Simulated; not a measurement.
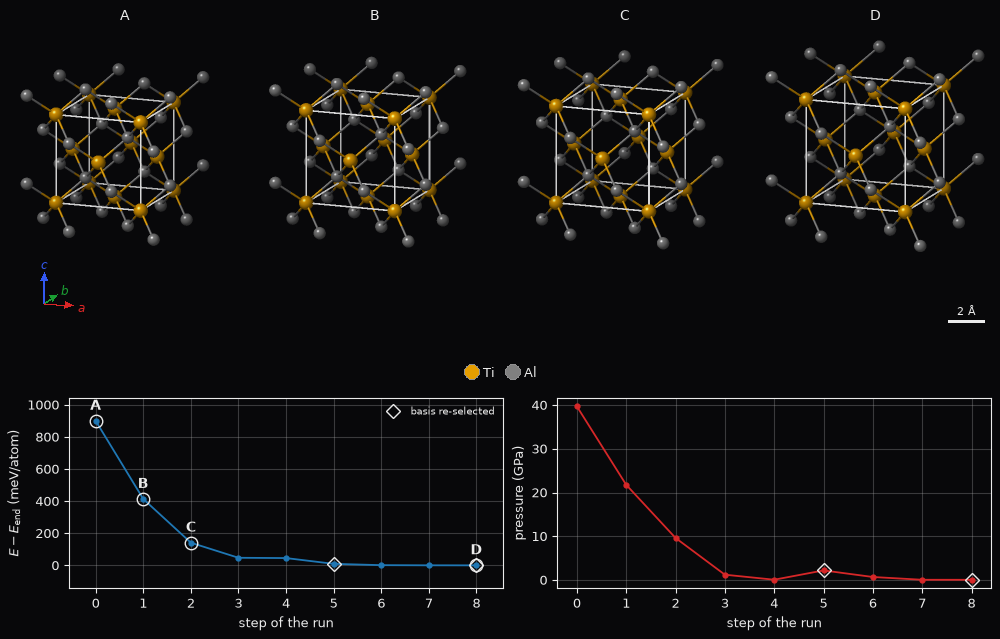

Frames of a relaxation of solid TiAl (built on the zinc blende_216 type) (coarse preliminary run), marked on the history of the run. A ball-and-stick model of the conventional cell (4 times the calculation's cell), seen slightly off an axis. Lengths and directions refer to the drawn axes.

Case: zinc blende type (F-43m, No. 216).

Method: DFT PBE, scalar-relativistic, plane waves, PAW.

The input:
```yaml
crystal:
  lattice:
    - [0.0, 2.5709706797, 2.5709706797]
    - [2.5709706797, 0.0, 2.5709706797]
    - [2.5709706797, 2.5709706797, 0.0]
  atoms:
    - { symbol: Ti, position: [0.0, 0.0, 0.0] }
    - { symbol: Al, position: [0.75, 0.75, 0.75] }
basis:
  ecutwfc: 420
kpoints:
  mp_grid: { grid: [6, 6, 6] }
hamiltonian:
  xc: pbe
scf:
  occupations: { method: gaussian, width: 0.1 }
  lower_state_search: "off"
output:
  forces: true
  stress: true
  eigenvalues: true
relax:
  adjacent_minimum: "off"
  f_tol: 0.04
  max_steps: 70
  cell: { stress_tol: 0.4 }
```

Run as
```bash
dft run input.yaml --threads 1 --pin off --max-ram 2560MiB --backend cpu --events-out ev --progress --plain --runs-dir out
```

### What happens along the run?

No atom moves by more than 0.005 Å relative to the cell. The drawn cell changes as follows: a = b = c 5.142 → 6.021 Å (+17.1 %); the volume changes by +60.6 %. Some distances before and after: Ti1–Al2 2.227 → 2.607 Å. The space group stays F-43m (No. 216). Over 6 accepted moves (8 points after the start) the energy falls by 900 meV per atom. All forces vanish by symmetry, so only the cell relaxes. Pressure: 39.69 GPa at the start and 0.04 GPa at the end. At 2 points the geometry stayed and the basis and grid were re-selected for the new cell (energy shift of 35.9 meV per atom at most each time). The run took 8.2 s on 1 thread of Intel(R) Xeon(R) 6975P-C (Granite Rapids), with other jobs on the host, peak memory 0.36 GiB. Energy changes below include the shifts from bases selected anew. From step 0 to 1: volume +15.3 %, energy −487 meV per atom. From step 1 to 2: volume +14.6 %, energy −272 meV per atom. From step 2 to 8: volume +21.5 %, energy −141 meV per atom.

```csv
step,"E − E(0), meV/atom","pressure, GPa","volume, Å³/atom",note
0,0.00,39.69,16.994,
1,-486.77,21.76,19.602,
2,-758.77,9.61,22.465,
3,-852.64,1.21,25.390,
4,-854.47,0.06,25.874,
5,-890.37,2.19,25.874,"same geometry, new basis"
6,-898.63,0.68,26.827,
7,-899.56,0.05,27.285,
8,-899.80,0.04,27.285,"same geometry, new basis"
```
